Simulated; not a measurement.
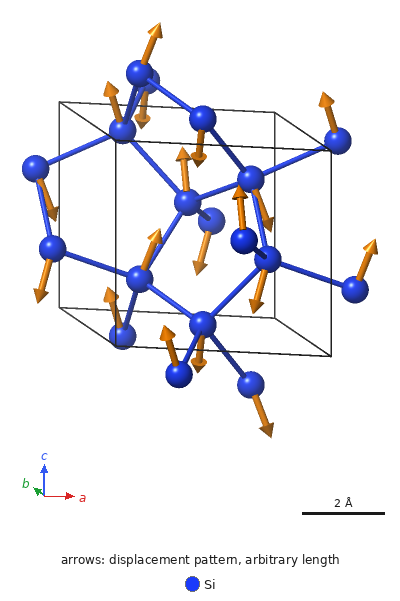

The lowest optical mode of solid Si (a generated structure), space group P6₁22 (No. 178), at the zone centre. The orange arrows are the displacements of the atoms (eigenvector over the root of the mass), of arbitrary overall length and sign. The picture is a ball-and-stick view of the cell of the calculation, seen slightly off an axis.

Method: DFT PBE, scalar-relativistic, plane waves, PAW. (plane-wave cutoff 420 eV; k-point mesh 6 × 6 × 6; occupations fixed; no spin polarisation)

Frequencies are those without the non-analytic (LO–TO) term.

Question: Is this crystal at a minimum with respect to the drawn distortion?

Answer: Yes: this softest mode has a real frequency, and so have all others here. That speaks for this wave vector alone: the rest of the zone isn't judged here. This is the B₁ mode at 159 cm⁻¹, the lowest optical level, silent by symmetry (neither infrared- nor Raman-active). Atoms of one kind move against one another, with no net shift of their sublattice; it mainly bends the Si–Si bonds.

Time and hardware: the PBE phonon run behind this took 4.6 min on one thread of Arm Neoverse V2, with a peak memory of 1.4 GiB. Command: `dft run input.yaml --threads 1 --pin off --max-ram 2560MiB --backend cpu --events-out ev --progress --plain --runs-dir out`. The host was shared, and the program was a development build.
